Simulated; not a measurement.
Band-structure calculation, with input and output: Te

The run: band-structure calculation of Te (Im-3m, 1 atom in the cell). Method and program: DFT, PBEsol, all-electron LAPW, scalar-relativistic, no spin polarisation.

Figures and captions count atoms from 1; the log counts them from 0 in places.

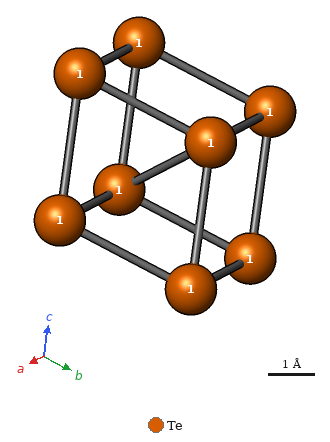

**Figure 1.** The structure as given in the input (ball-and-stick view of the cell of the calculation, seen slightly off an axis; atoms are numbered from 1 in the order of the input). An atom can appear more than once, as a periodic image. Near neighbours in the periodic cell (some may lie outside the picture): Te has 8 Te at 3.28 Å.

**Summary**

- outcome: converged
- space group (tolerance 0.01 Å): Im-3m (229)
- electrons in bands: 24
- free energy: −184805.7121 eV
- Fermi energy: 14.497 eV
- pressure: 0.01 GPa
- electronic character: metal
- largest force (length of the vector): under 0.001 eV/Å
- hardware: 1 thread of Arm Neoverse V1, 112 GiB of memory available, shared host
- wall time: 12 s
- peak memory: 0.27 GiB

**The input**
```yaml
crystal:
  lattice:
    - [-1.8912685031, 1.8912685031, 1.8912685031]
    - [1.8912685031, -1.8912685031, 1.8912685031]
    - [1.8912685031, 1.8912685031, -1.8912685031]
  atoms:
    - { symbol: Te, position: [0.0, 0.0, 0.0] }
kpoints:
  mp_grid: { grid: [15, 15, 15] }
  band_path:
    path:
      - [0.0, 0.0, 0.0]
      - [0.5, -0.5, 0.5]
      - [0.0, 0.0, 0.5]
      - [0.0, 0.0, 0.0]
      - [0.25, 0.25, 0.25]
      - [0.5, -0.5, 0.5]
      - [0.25, 0.25, 0.25]
      - [0.0, 0.0, 0.5]
    npoints: 14
scf:
  occupations: { method: fermi_dirac, width: 0.05 }
hamiltonian:
  xc: pbesol
  pseudopotentials: { kind: all_electron, lapw: { basis_error: 0.001 } }
output:
  forces: true
  stress: true
  eigenvalues: true
  populations: true
  dos: { projected: true, de: 0.2, e_range: [-14, 8] }
```

Run as:
```bash
dft run input.yaml --threads 1 --pin off --max-ram 2048MiB --backend cpu --events-out ev --progress --plain --runs-dir out
```

**What the program printed**
```
Te: projections on atomic orbitals take those of the free atom 1s2 2s2 2p6 3s2 3p6 3d10 4s2 4p6 4d10 5s2 5p4, of charge +0.00 (hamiltonian.pseudopotentials.projection_atoms)
LAPW: plane waves up to 6.491 Å⁻¹, error target 1.0e-3 eV per atom; small_component_spin mean_spin; Te in spheres of 1.638 Å, 24 of its electrons in bands, Dirac shells [] (how accurate: hamiltonian.pseudopotentials.lapw.basis_error, Limitations)
Engine: dft, aarch64-unknown-linux-gnu
Pseudopotentials: kind: all_electron
Pseudopotential: Te, LAPW, valence charge 24, lapw/all_electron/scalar/gaussian/Te, Koelling and Harmon's equation, gaussian nucleus
Functional definition: PBEsol
  exchange = pbesol_x
  correlation = pbesol_c
Crystal: 1 atoms, lattice volume = 27.059 Å³
Basis set: ecut = 160.52832857433933 eV, 135 PW (Γ), exchange–correlation at level 2
Bands: 16, of which v1, the nominal top of the filled ones, is band 12 counted from 1 (11 counted from 0)
Symmetry: 48 space group operations
Space group: Im-3m (ITA 229), of the structure as read, at distance tolerance 3.0e-5 Å
k-points: 120 of 3375
Non-local potential: Te, projectors of the file, none
Initial density: superposition of atomic densities (chi_scale 0.1, normalization cell)
Initial wavefunctions: plane waves of lowest kinetic energy (no species holds an atomic orbital)
Functional: x = pbesol(κ = 0.804, μ = 0.12345679012345678), c = pbesol(β = 0.046)
iter 1 solved again at ethr=2.56e-5 eV; its pass at ethr=1.00e-1 eV (dr2=6.15e-3 eV) is discarded
SCF iter   1: F=—  HF=-184805.717681 eV  |F-HF|=—  |Δ(HF+E_count)|=         —  Δρ=6.33e-3  dr2=6.08e-3  ethr=2.56e-5  ⟨swp⟩=3.7  Hψ=14043  notcnv=0
preconditioner: auto → Kerker (q_TF=auto, 2.674 Å⁻¹)  [metal: Δε(μ)=0.034 eV  Ē_g=12.685 eV  σ=0.050 eV  W_gap=0.17  n_scr=12 (ndim 8)  ℏωp=17.5 eV  f_vac=0.000  D(μ)=1.09/eV (n_scr^D=12)]
SCF iter   2: F=—  HF=-184805.712071 eV  |F-HF|=—  |Δ(HF+E_count)|=   5.61e-3  Δρ=3.98e-3  dr2=2.66e-3  ethr=2.53e-5  ⟨swp⟩=2.0  Hψ=5424  notcnv=0
SCF iter   3: F=—  HF=-184805.711910 eV  |F-HF|=—  |Δ(HF+E_count)|=   1.61e-4  Δρ=1.65e-3  dr2=5.34e-4  ethr=1.11e-5  ⟨swp⟩=2.0  Hψ=5424  notcnv=0
SCF iter   4: F=—  HF=-184805.712009 eV  |F-HF|=—  |Δ(HF+E_count)|=   9.86e-5  Δρ=7.03e-4  dr2=1.07e-4  ethr=2.22e-6  ⟨swp⟩=2.0  Hψ=5425  notcnv=0
iter 5 solved again at ethr=1.01e-8 eV; its pass at ethr=4.47e-7 eV (dr2=2.42e-6 eV) is discarded
SCF iter   5: F=—  HF=-184805.712059 eV  |F-HF|=—  |Δ(HF+E_count)|=   5.04e-5  Δρ=9.60e-5  dr2=2.42e-6  ethr=1.01e-8  ⟨swp⟩=2.0  Hψ=9281  notcnv=0
SCF iter   6: F=—  HF=-184805.712060 eV  |F-HF|=—  |Δ(HF+E_count)|=   7.21e-7  Δρ=2.91e-5  dr2=2.86e-7  ethr=1.01e-8  ⟨swp⟩=2.0  Hψ=5424  notcnv=0
SCF iter   7: F=-184805.712060 eV  HF=-184805.712060 eV  |F-HF|=1.83e-9  |Δ(HF+E_count)|=   4.05e-9  Δρ=9.28e-6  dr2=3.55e-8  ethr=1.19e-9  ⟨swp⟩=2.0  Hψ=5424  notcnv=0
SCF 1 converged in 7 iterations: F = -184805.712060 eV  dr2 = 3.55e-8
NSCF: frozen V_eff on 99 k-points
SCF converged after 7 iterations
Free energy (F): -184805.712060 eV
Harris-Foulkes:  -184805.712060 eV  (|F-HF|=1.83e-9)
Internal energy: -184805.703093 eV  (E = F + TS)
E sigma→0 (E₀):  -184805.707577 eV
Entropy (-TS):   -0.008967 eV (-8.967 meV/atom)
Fermi energy:    14.496652 eV
--- Per-component energies (eV) ---
  E_band       = -1037.032416
  E_kinetic    = 195156.800220
  E_xc         = -4711.861693
  E_electrostatic = -375250.641620  (all electrons and nuclei)
  E_smearing   = -0.008967  (= −TS)
  E_closure    = 0.000000  (closes the sum)
  E_atoms      = -184802.432998  (free atoms, spherical and without spin; not in F)
  Σ components = -184805.712060   (vs F -184805.712060, Δ=0.00e0)
  Basis errors (estimates in eV, not in F): energy 2.6e-4 per atom: plane waves 2.5e-4 (1.3e-4 summed), levels above the bands 3.8e-92, relativity 8.2e-9, radial functions 1.4e-5, core shells 1.5e-11; eigenvalues (radial functions only) 4.9e-5; not estimated: angular momenta, meshes, grids; target (lapw.basis_error) 1.0e-3; muffin-tin radii Te 1.638 Å
--- Forces (eV/Å), atoms counted from 1 ---
  atom   1  Te    -0.00000000    -0.00000000    -0.00000000
  max |Σ_I F_I| component: 5.42e-31 eV/Å
--- Stress (GPa, compression-positive) ---
        0.011888       0.000000      -0.000000
        0.000000       0.011888       0.000000
       -0.000000       0.000000       0.011888
  P = ⅓ Tr σ = 0.0119 GPa (0.119 kbar)
--- Band table (eV; the first three rows and the last of 120) ---
  k-point 0: bands = ["-145.2063", "-95.3084", "-95.3084", "-95.3084", "-22.7615", "-22.7615", "-22.7615", "-22.7313", "-22.7313", "0.1772", "17.7300", "17.7300", "17.7300", "24.8294", "24.8311", "24.8311"]
  k-point 1: bands = ["-145.2063", "-95.3084", "-95.3084", "-95.3084", "-22.7619", "-22.7606", "-22.7590", "-22.7318", "-22.7314", "0.2629", "17.1054", "17.5023", "17.6820", "24.1614", "24.2166", "25.2122"]
  k-point 2: bands = ["-145.2063", "-95.3085", "-95.3084", "-95.3084", "-22.7629", "-22.7580", "-22.7521", "-22.7330", "-22.7318", "0.5184", "15.6516", "16.9465", "17.5439", "23.0067", "23.3482", "25.3967"]
  k-point 119: bands = ["-145.2063", "-95.3090", "-95.3090", "-95.3090", "-22.7620", "-22.7616", "-22.7100", "-22.7100", "-22.7099", "5.8521", "11.2967", "11.3978", "11.3978", "17.2217", "17.4562", "30.9339"]
--- Löwdin populations: 1 site ---
  site symbol       q [e]
     0     Te     51.9271
  spilling = 0.001402 (of n_electrons = 52.000000)
```

**File dos.tsv**
```
# E-E_F[eV]	g_bin_mean(E)[states/eV]	N(E)
# format = dft-dos/2
# fermi_ev = 14.496652
# fermi_mp_grid = 15 15 15
# fermi_mp_shift = 0 0 0
# tetrahedron_fermi_ev = 14.506514
# g_bin_mean(E): the states in a bin one row spacing wide, centred on E, divided by that spacing. States that the method places at a single energy (under output.dos.method: tetrahedron, those of a tetrahedron whose four corners have one energy) are counted whole in the row whose bin holds that energy (on the edge of two bins, in the lower row). The sum of g_bin_mean over a run of rows, times the row spacing, is the number of states from half a spacing under the first of them to half a spacing over the last (a plain sum, not the trapezoid rule).
-14.000000	1.144747e-1	1.802223e1
-13.800000	1.515475e-1	1.804875e1
-13.600000	1.800573e-1	1.808211e1
-13.400000	2.101565e-1	1.812115e1
-13.200000	2.343585e-1	1.816566e1
-13.000000	2.614033e-1	1.821515e1
-12.800000	2.870324e-1	1.827011e1
-12.600000	3.132218e-1	1.833004e1
-12.400000	3.424388e-1	1.839555e1
-12.200000	3.734337e-1	1.846706e1
-12.000000	4.090578e-1	1.854519e1
-11.800000	4.501342e-1	1.863092e1
-11.600000	5.047877e-1	1.872597e1
-11.400000	5.791630e-1	1.883375e1
-11.200000	6.942859e-1	1.895915e1
-11.000000	9.737530e-1	1.912200e1
-10.800000	9.807250e-1	1.932679e1
-10.600000	9.792691e-1	1.952440e1
-10.400000	7.034021e-1	1.970805e1
-10.200000	3.301578e-1	1.979627e1
-10.000000	2.453526e-1	1.985237e1
-9.800000	1.879199e-1	1.989527e1
-9.600000	1.428744e-1	1.992817e1
-9.400000	1.110662e-1	1.995319e1
-9.200000	8.190918e-2	1.997252e1
-9.000000	5.837777e-2	1.998634e1
-8.800000	3.464963e-2	1.999587e1
-8.600000	6.955759e-3	2.000000e1
-8.400000	0.000000e0	2.000000e1
-8.200000	0.000000e0	2.000000e1
-8.000000	0.000000e0	2.000000e1
-7.800000	0.000000e0	2.000000e1
-7.600000	0.000000e0	2.000000e1
-7.400000	0.000000e0	2.000000e1
-7.200000	0.000000e0	2.000000e1
-7.000000	0.000000e0	2.000000e1
-6.800000	0.000000e0	2.000000e1
-6.600000	0.000000e0	2.000000e1
-6.400000	0.000000e0	2.000000e1
-6.200000	1.000484e-1	2.000469e1
-6.000000	2.639965e-1	2.004191e1
-5.800000	3.645882e-1	2.010714e1
-5.600000	4.621876e-1	2.018902e1
-5.400000	5.792266e-1	2.029314e1
-5.200000	7.497694e-1	2.042254e1
-5.000000	9.762321e-1	2.059829e1
-4.800000	8.960537e-1	2.079683e1
-4.600000	6.597216e-1	2.094899e1
-4.400000	5.625250e-1	2.106764e1
-4.200000	5.281878e-1	2.117655e1
-4.000000	5.492088e-1	2.128216e1
-3.800000	5.682726e-1	2.139582e1
-3.600000	5.749339e-1	2.150952e1
-3.400000	5.652913e-1	2.162341e1
-3.200000	6.214627e-1	2.174112e1
-3.000000	6.612161e-1	2.187029e1
-2.800000	6.767971e-1	2.200387e1
-2.600000	6.840069e-1	2.214143e1
-2.400000	6.717585e-1	2.227576e1
-2.200000	6.904590e-1	2.241178e1
-2.000000	6.955467e-1	2.255179e1
-1.800000	6.801563e-1	2.268823e1
-1.600000	6.826954e-1	2.282428e1
-1.400000	7.001011e-1	2.296267e1
-1.200000	7.178796e-1	2.310387e1
-1.000000	7.120809e-1	2.324856e1
-0.800000	7.183393e-1	2.338972e1
-0.600000	7.316811e-1	2.353578e1
-0.400000	7.392805e-1	2.368272e1
-0.200000	7.882982e-1	2.383283e1
0.000000	7.651089e-1	2.399246e1
0.200000	7.027448e-1	2.413896e1
0.400000	6.892557e-1	2.427670e1
0.600000	6.964552e-1	2.441553e1
0.800000	7.212231e-1	2.455550e1
1.000000	8.210426e-1	2.470768e1
1.200000	9.962512e-1	2.488816e1
1.400000	1.271130e0	2.510970e1
1.600000	1.103451e0	2.537488e1
1.800000	7.560125e-1	2.554836e1
2.000000	5.832200e-1	2.568246e1
2.200000	4.268372e-1	2.578118e1
2.400000	3.288790e-1	2.585610e1
2.600000	2.572923e-1	2.591404e1
2.800000	1.936858e-1	2.595955e1
3.000000	1.575495e-1	2.599291e1
3.200000	8.834210e-2	2.601887e1
3.400000	8.401394e-2	2.603387e1
3.600000	1.036940e-1	2.605309e1
3.800000	1.072051e-1	2.607422e1
4.000000	1.201062e-1	2.609664e1
4.200000	1.384062e-1	2.612253e1
4.400000	1.502941e-1	2.615148e1
4.600000	1.578655e-1	2.618254e1
4.800000	1.682171e-1	2.621490e1
5.000000	1.823288e-1	2.624990e1
5.200000	1.974129e-1	2.628795e1
5.400000	2.111622e-1	2.632874e1
5.600000	2.335380e-1	2.637246e1
5.800000	3.103627e-1	2.642540e1
6.000000	4.305614e-1	2.649843e1
6.200000	5.685132e-1	2.659844e1
6.400000	8.618786e-1	2.673352e1
6.600000	1.184436e0	2.695432e1
6.800000	8.779062e-1	2.715711e1
7.000000	8.672113e-1	2.732940e1
7.200000	8.068654e-1	2.749892e1
7.400000	7.727723e-1	2.765969e1
7.600000	7.602929e-1	2.780677e1
7.800000	9.775308e-1	2.797518e1
8.000000	1.330510e0	2.820395e1
```

**File populations.tsv**
```
# site	symbol	l	j	q
# orbitals = lowdin
# n_electrons = 52.000000
# spilling = 0.001402
# projection_atom_Te: 1s2 2s2 2p6 3s2 3p6 3d10 4s2 4p6 4d10 5s2 5p4
0	Te	0_1S	-	2.000000
0	Te	0_2S	-	1.999997
0	Te	0_3S	-	1.999962
0	Te	0_4S	-	1.999511
0	Te	0_5S	-	1.965911
0	Te	1_2P	-	6.000000
0	Te	1_3P	-	5.999990
0	Te	1_4P	-	5.999366
0	Te	1_5P	-	3.962660
0	Te	2_3D	-	9.999998
0	Te	2_4D	-	9.999694
```

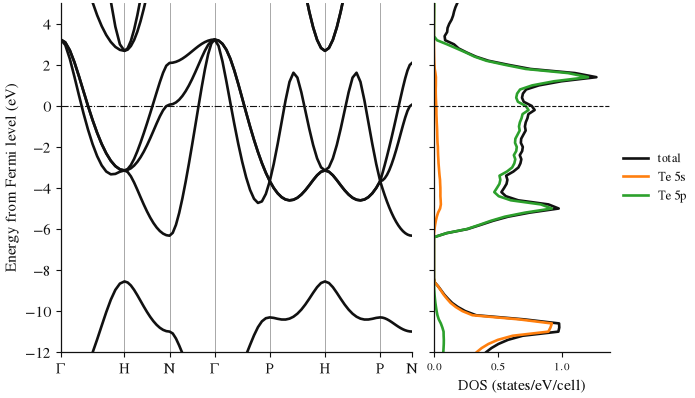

**Figure 2.** Band structure along Γ–H–N–Γ–P–H–P–N and density of states (projected on atomic shells), with energies from the Fermi level. Bands cross the Fermi level: a metal at this level of theory.
